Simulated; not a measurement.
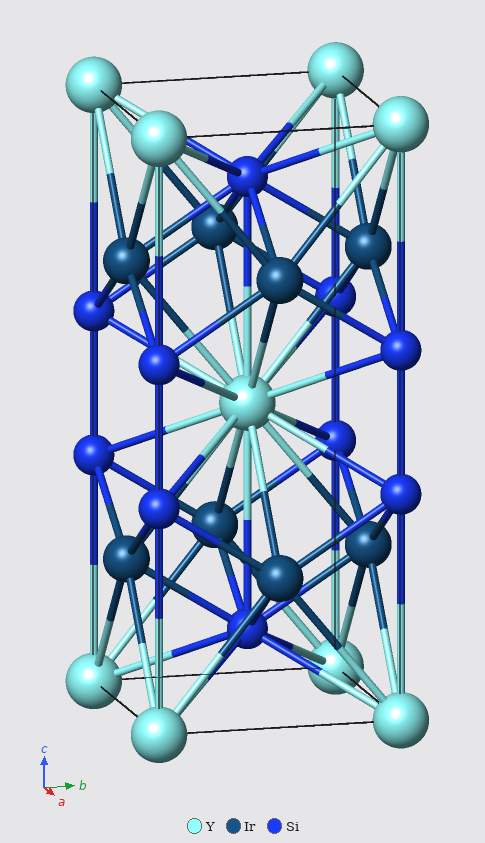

Ball-and-stick representation of a periodic structure, projected slightly off an axis. Atoms at the boundary of the conventional unit cell (the box) are drawn once for each face, edge or corner they touch.

Size of the cell: a = 4.119 Å, b = 4.119 Å, c = 10.055 Å, α = 90.00°, β = 90.00°, γ = 90.00°.

Bond cut-offs: Ir–Si up to 3.07 Å, Ir–Y up to 3.63 Å, Si–Si up to 2.58 Å, Si–Y up to 3.91 Å (cut-off distances).

**What composition does the cell have?**

YSi$_{2}$Ir$_{2}$. The cell holds 2 Y, 4 Si, 4 Ir, counting shared atoms by their share.

**Which Bravais lattice does it have?**

Body-centred tetragonal.

**Name the space group.**

I4/mmm (No. 139), with Y on 2a, Ir on 4d and Si on 4e.

Origin of the cell: a structure type known for this compound. Earlier steps of the study may have refined or changed the cell and positions. A calculation with the program used it as input.

At this level of theory the cell isn't at rest (stretched, at -5 GPa), so its distances can differ from those at equilibrium, the more so the softer the solid.

Time and hardware: the PBE single point with spin-orbit coupling behind this (5 atoms in its input) took 5.2 s of wall time on 8 threads of Intel Xeon Platinum 8488C (Sapphire Rapids), with a peak memory of 1.3 GiB. The host was shared, so the time is rough. The program was a development build.
